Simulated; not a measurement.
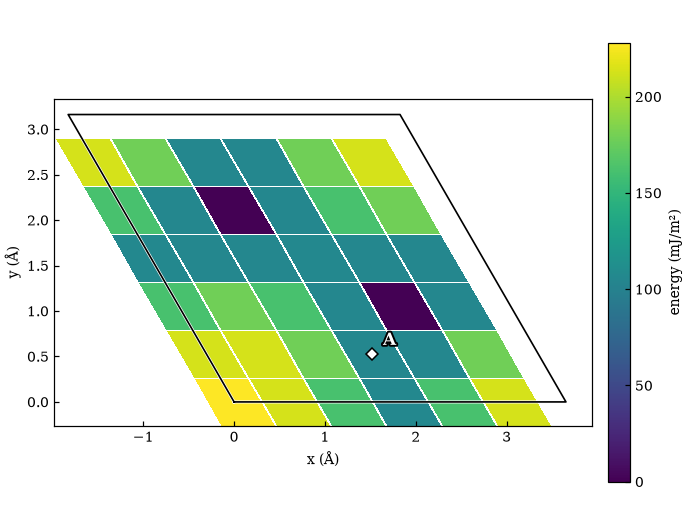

A bilayer of two BeSe sheets of the honeycomb type (4 atoms in the cell). 
- The upper layer of a bilayer is slid over the lower one; relaxed at each slide: the heights of all atoms; the origin of the map has Be3 above Be1.
- Places are given modulo a cell vector. The map is drawn in real space over the plane of the slide.
- The scan uses a 6 × 6 grid; 8 points were computed and 28 follow by symmetry.
- Energies are in mJ/m², from the lowest grid point.
- The relaxed layer distance jumps between some neighbouring points.
- All numbers below come from DFT PBE+D3(BJ), scalar-relativistic, plane waves, PAW. Settings: cutoff 420 eV, k-mesh 9×9×1, gaussian smearing 0.05 eV, no spin polarisation.

In the figure: one coloured cell a grid point, the outline of one cell of the plane, the point A.

Question: Is A at rest? If not, where is it pushed?

Answer: A, at (3/6, 1/6) of the cell vectors, is not a stationary point. The computed force is 0.11 eV/Å in the plane, pointing up and right in the picture (components 0.09 and 0.06 eV/Å, for the cell of 11.55 Å², or 151 mJ/m² for each Å).

Timing: the run behind this (4 atoms in its input) took 6.2 min (wall time) on one thread of AMD EPYC 7R13 (Zen 3). Launch command: `dft run input.yaml --threads 1 --pin off --max-ram 3072MiB --backend cpu --events-out ev --progress --plain --runs-dir out`. The host was shared, and the program was a development build.
